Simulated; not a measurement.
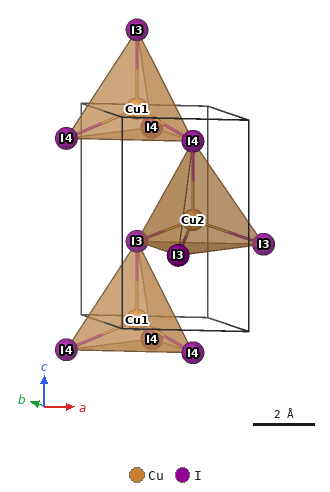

Fig. 1: The structure (polyhedral view of the cell of the calculation, seen slightly off an axis; polyhedra are completed across the faces of the cell; atoms are numbered from 1 in the order of the input).

# CuI: one change and its effect

System: CuI (P6₃mc, 4 atoms in the cell).
Method of run A: DFT, PBE, plane waves, PAW, no spin polarisation.

The structure was built on a prototype by a generator. The geometry comes from this level: r2SCAN. Text and figures count atoms from 1; the logs count them from 0 in places.

## Input file, run A
```yaml
crystal:
  lattice:
    - [4.2464565337, 0.0, 0.0]
    - [-2.1232282669, 3.6775392343, 0.0]
    - [0.0, 0.0, 7.000558693]
  atoms:
    - { symbol: Cu, position: [0.3333333333, 0.6666666667, 0.001535162] }
    - { symbol: Cu, position: [0.6666666667, 0.3333333333, 0.501535162] }
    - { symbol: I, position: [0.3333333333, 0.6666666667, 0.373464838] }
    - { symbol: I, position: [0.6666666667, 0.3333333333, 0.873464838] }
kpoints:
  mp_grid: { grid: [12, 12, 4] }
  band_path:
    path:
      - [0.0, 0.0, 0.0]
      - [0.5, 0.0, 0.0]
      - [0.3333333333, 0.3333333333, 0.0]
      - [0.0, 0.0, 0.5]
      - [0.5, 0.0, 0.5]
      - [0.3333333333, 0.3333333333, 0.5]
    npoints: 1
hamiltonian:
  xc: pbe
scf:
  occupations: { method: fixed }
  n_extra_bands: 5
output:
  forces: true
  stress: true
  eigenvalues: true
```

Launched with:
```bash
dft run input.yaml --threads 2 --pin off --max-ram 2764MiB --backend cpu --events-out ev --progress --plain --runs-dir out
```

Hardware: 2 threads of Arm Neoverse V1, 24 GiB of memory available, shared host.

## Output, shortened to warnings, some set-up lines, iterations and results (run A)
```
Basis set: ecut = 420 eV, 2105 PW (Γ), exchange–correlation on 60×60×96 points (8 copies of the dense FFT grid, shifted against one another)
Symmetry: 12 space group operations
k-points: 57 of 576 (time reversal used)
Initial density: superposition of atomic densities (neutral atoms: chi_scale 0, normalization atom), corrected by the library's trained network
[...]
SCF iter   1: F=—  HF=-28276.711067 eV  |F-HF|=—  |Δ(HF+E_count)|=         —  Δρ=1.00e-3  dr2=7.79e-4  ethr=1.77e-3  ⟨swp⟩=5.1  Hψ=8003  notcnv=0  defer=161
SCF iter   2: F=—  HF=-28276.711844 eV  |F-HF|=—  |Δ(HF+E_count)|=   7.77e-4  Δρ=9.30e-4  dr2=5.97e-4  ethr=1.08e-6  ⟨swp⟩=2.9  Hψ=5412  notcnv=0  defer=169
SCF iter   3: F=—  HF=-28276.711742 eV  |F-HF|=—  |Δ(HF+E_count)|=   1.03e-4  Δρ=3.35e-4  dr2=1.86e-4  ethr=8.30e-7  ⟨swp⟩=2.0  Hψ=3097  notcnv=0  defer=169
SCF iter   4: F=—  HF=-28276.711775 eV  |F-HF|=—  |Δ(HF+E_count)|=   3.34e-5  Δρ=1.05e-4  dr2=1.67e-5  ethr=2.59e-7  ⟨swp⟩=2.0  Hψ=3403  notcnv=0  defer=169
SCF iter   5: F=—  HF=-28276.711772 eV  |F-HF|=—  |Δ(HF+E_count)|=   3.15e-6  Δρ=4.75e-5  dr2=4.34e-6  ethr=2.31e-8  ⟨swp⟩=2.0  Hψ=3287  notcnv=0  defer=162
SCF iter   6: F=—  HF=-28276.711776 eV  |F-HF|=—  |Δ(HF+E_count)|=   4.44e-6  Δρ=2.11e-5  dr2=6.53e-7  ethr=6.03e-9  ⟨swp⟩=2.0  Hψ=3306  notcnv=0  defer=164
SCF iter   7: F=—  HF=-28276.711777 eV  |F-HF|=—  |Δ(HF+E_count)|=   6.68e-7  Δρ=1.84e-5  dr2=2.19e-7  ethr=9.07e-10  ⟨swp⟩=2.0  Hψ=3272  notcnv=0  defer=167
SCF iter   8: F=-28276.711777 eV  HF=-28276.711777 eV  |F-HF|=5.94e-9  |Δ(HF+E_count)|=   3.45e-8  Δρ=4.61e-6  dr2=1.87e-8  ethr=1.39e-10  ⟨swp⟩=12.7  Hψ=11376  notcnv=0
SCF 1 converged in 8 iterations: F = -28276.711777 eV  dr2 = 1.87e-8
NSCF: frozen V_eff on 6 k-points
SCF converged after 8 iterations
Free energy (F): -28276.711777 eV
Harris-Foulkes:  -28276.711777 eV  (|F-HF|=5.94e-9)
Internal energy: -28276.711777 eV  (E = F + TS)
E sigma→0 (E₀):  -28276.711777 eV
Fermi energy:    8.437507 eV
--- Per-component energies (eV) ---
  E_band       = -1719.723610
  E_kinetic    = 979.491808
  E_local      = -15175.114354  (includes V_loc(G=0)·N_el)
  E_nonlocal   = 626.552322
  E_hartree    = 7058.037785
  E_xc         = -430.961092
  E_vxc        = -482.765653  (∫ρ·V_xc dr)
  E_paw        = -12984.004874  (= ΣΔE_a)
  E_vpaw       = -1783.952793  (= ΣTr[D̂ρ^β])
  E_aug_tail   = 0.000657  (compensation charges beyond the density's cutoff)
  E_ewald      = -8350.714029
  E_smearing   = -0.000000  (= −TS)
  E_closure    = -0.000000  (closes the sum)
  Σ components = -28276.711777   (vs F -28276.711777, Δ=0.00e0)
--- Forces (eV/Å), atoms counted from 1 ---
  atom   1  Cu    -0.00000000    -0.00000000    -0.00756593
  atom   2  Cu     0.00000000     0.00000000    -0.00756593
  atom   3  I     -0.00000000    -0.00000000     0.00756850
  atom   4  I      0.00000000     0.00000000     0.00756850
  max |Σ_I F_I| component: 5.14e-6 eV/Å
--- Stress (GPa, compression-positive) ---
        1.123975      -0.000000       0.000000
       -0.000000       1.123975      -0.000000
       -0.000000      -0.000000       1.149053
  P = ⅓ Tr σ = 1.1323 GPa (11.323 kbar)
```

Run B used a changed input.

## The two runs side by side

```tsv
quantity	run A	run B
outcome	converged	converged
free energy per atom (eV)	−7069.1779	−7079.8207
gap on the mesh (eV)	1.21	1.72
pressure (GPa)	1.13	−0.02
largest force (eV/Å)	0.008	0.002
SCF iterations	8	8
irreducible k-points	57	57
plane waves at Γ	2105	2779
wall time (shared host)	15 s	37 s
```

Which change of the input explains these differences?

The change (lines with − go, lines with + come):
```diff
-  xc: pbe
+  xc: r2scan
```

The total energies belong to different methods, so their difference says nothing on which is more stable or more accurate. The gap on the mesh goes from 1.21 to 1.72 eV. The pressure goes from 1.13 to −0.02 GPa. The functional changes from PBE to r2SCAN. The number of SCF iterations is the same. The default cutoff goes from 420 to 500 eV with the change. The plane waves at Γ go from 2105 to 2779. On the same kind of shared host run B took about 2.4 times as long.

## Output, shortened to warnings, some set-up lines, iterations and results (run B)
```
Basis set: ecut = 500 eV, 2779 PW (Γ), exchange–correlation on 128×128×216 points (64 copies of the dense FFT grid, shifted against one another)
Symmetry: 12 space group operations
k-points: 57 of 576 (time reversal used)
Initial density: superposition of atomic densities (neutral atoms: chi_scale 0, normalization atom), corrected by the library's trained network
[...]
SCF iter   1: F=—  HF=-28319.336263 eV  |F-HF|=—  |Δ(HF+E_count)|=         —  Δρ=2.35e-2  dr2=3.57e-1  dr2_τ=2.20e-3  ethr=1.77e-3  ⟨swp⟩=5.1  Hψ=8022  notcnv=0  defer=163
SCF iter   2: F=—  HF=-28319.322936 eV  |F-HF|=—  |Δ(HF+E_count)|=   1.33e-2  Δρ=1.11e-2  dr2=6.80e-2  dr2_τ=2.95e-3  ethr=4.95e-4  ⟨swp⟩=2.0  Hψ=4862  notcnv=0  defer=158
SCF iter   3: F=—  HF=-28319.285425 eV  |F-HF|=—  |Δ(HF+E_count)|=   3.75e-2  Δρ=4.93e-3  dr2=1.72e-2  dr2_τ=1.43e-4  ethr=9.45e-5  ⟨swp⟩=2.0  Hψ=4451  notcnv=0  defer=167
SCF iter   4: F=—  HF=-28319.282428 eV  |F-HF|=—  |Δ(HF+E_count)|=   3.00e-3  Δρ=5.97e-4  dr2=2.57e-4  dr2_τ=2.51e-5  ethr=2.39e-5  ⟨swp⟩=2.2  Hψ=3478  notcnv=0  defer=169
SCF iter   5: F=—  HF=-28319.282757 eV  |F-HF|=—  |Δ(HF+E_count)|=   3.29e-4  Δρ=2.21e-4  dr2=5.18e-5  dr2_τ=9.53e-7  ethr=3.56e-7  ⟨swp⟩=2.0  Hψ=3422  notcnv=0  defer=169
SCF iter   6: F=—  HF=-28319.282789 eV  |F-HF|=—  |Δ(HF+E_count)|=   3.21e-5  Δρ=1.13e-4  dr2=8.24e-6  dr2_τ=1.85e-7  ethr=7.19e-8  ⟨swp⟩=2.0  Hψ=3307  notcnv=0  defer=163
SCF iter   7: F=—  HF=-28319.282793 eV  |F-HF|=—  |Δ(HF+E_count)|=   4.41e-6  Δρ=1.61e-5  dr2=3.07e-7  dr2_τ=3.57e-9  ethr=1.14e-8  ⟨swp⟩=2.0  Hψ=3196  notcnv=0  defer=164
SCF iter   8: F=-28319.282794 eV  HF=-28319.282794 eV  |F-HF|=8.60e-9  |Δ(HF+E_count)|=   2.36e-7  Δρ=3.18e-6  dr2=1.61e-8  dr2_τ=2.09e-10  ethr=1.39e-10  ⟨swp⟩=13.3  …
SCF 1 converged in 8 iterations: F = -28319.282794 eV  dr2 = 1.61e-8
NSCF: frozen V_eff on 6 k-points
SCF converged after 8 iterations
Free energy (F): -28319.282794 eV
Harris-Foulkes:  -28319.282794 eV  (|F-HF|=8.60e-9)
Internal energy: -28319.282794 eV  (E = F + TS)
E sigma→0 (E₀):  -28319.282794 eV
Fermi energy:    8.251326 eV
--- Per-component energies (eV) ---
  E_band       = -1797.966672
  E_kinetic    = 978.366624
  E_local      = -15203.014474  (includes V_loc(G=0)·N_el)
  E_nonlocal   = 642.168557
  E_hartree    = 7081.760374
  E_xc         = -404.134626
  E_vxc        = -520.259948  (∫ρ·V_xc dr)
  E_paw        = -13063.259348  (= ΣΔE_a)
  E_vpaw       = -1891.881110  (= ΣTr[D̂ρ^β])
  E_aug_tail   = 0.000238  (compensation charges beyond the density's cutoff)
  E_vtau       = 33.125261  (kinetic-family band-sum trace: ∫τ·v_τ [+ j·A + Jᵃ·Aᵃ] dr)
  E_ewald      = -8350.714029
  E_core_change = -0.456110  (= ΣΔE_core)
  E_smearing   = -0.000000  (= −TS)
  E_closure    = 0.000000  (closes the sum)
  Σ components = -28319.282794   (vs F -28319.282794, Δ=0.00e0)
--- Forces (eV/Å), atoms counted from 1 ---
  atom   1  Cu     0.00000000    -0.00000000    -0.00158618
  atom   2  Cu     0.00000000     0.00000000    -0.00158618
  atom   3  I     -0.00000000    -0.00000000     0.00159559
  atom   4  I      0.00000000     0.00000000     0.00159559
  max |Σ_I F_I| component: 1.88e-5 eV/Å
--- Stress (GPa, compression-positive) ---
       -0.025469       0.000000       0.000000
       -0.000000      -0.025469      -0.000000
        0.000000       0.000000      -0.006073
  P = ⅓ Tr σ = -0.0190 GPa (-0.190 kbar)
```
